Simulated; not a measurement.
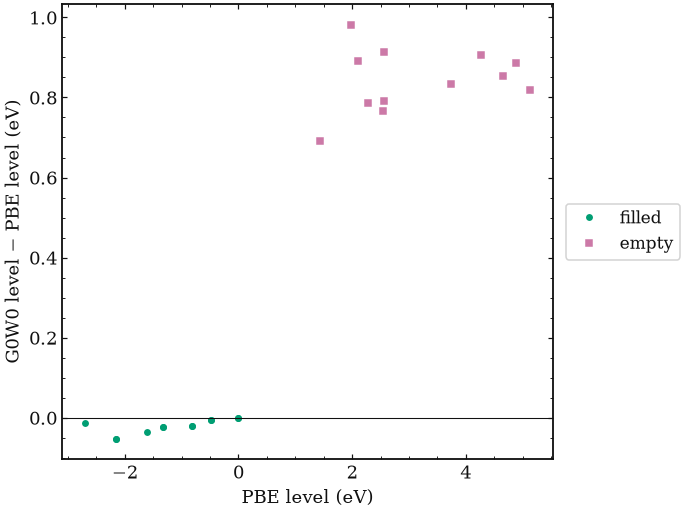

Change of each level from PBE to G0W0 against its PBE energy, both sets counted from their own valence top.

System: zincblende AlAs, space group F-43m (No. 216), 2 atoms in the primitive cell, relaxed with r2SCAN; cubic a = 5.678 Å. Starting point: PBE, built-in PAW set, no spin polarisation, no spin-orbit coupling, 4×4×4 k mesh, 420 eV cutoff, fixed occupations. Many-body step: G0W0 with empty bands 316, screening cutoff 210 eV and frequency treatment contour deformation.

Question: What does G0W0 do to the gap?

Answer: Over the k points that were corrected, the smallest gap goes from 1.44 eV in PBE (Γ to X) to 2.13 eV in G0W0 (Γ to X), a change of +0.69 eV (+48 %).

Question: Is the valence band stretched or squeezed?

Answer: Down to 2.7 eV under the top, the filled levels keep their spacing within a few percent.

Question: What are the quasiparticle weights at the band edges?

Answer: The quasiparticle weight (renormalisation factor) lies between 0.75 and 0.79 for the top filled and first empty levels.

```
k point  PBE direct gap (eV)  G0W0 direct gap (eV)
      Γ                 1.98                  2.96
      L                 2.92                  3.83
      X                 3.59                  4.33
```

The k mesh is coarse (spacing up to 0.48 Å⁻¹), so the values aren't converged. Spin-orbit coupling is left out, which matters for As. Bands, cutoffs and mesh are finite, so these values aren't at the basis limit.

The run behind this (2 atoms in its input) took 40 s of wall time on 2 threads of Intel Xeon Platinum 8375C (Ice Lake), with a peak memory of 0.61 GiB. The command was `dft run input.yaml --threads 2 --pin off --max-ram 3686MiB --backend cpu --events-out ev --progress --plain --runs-dir out`. The host was shared with other jobs. The program was a development build.
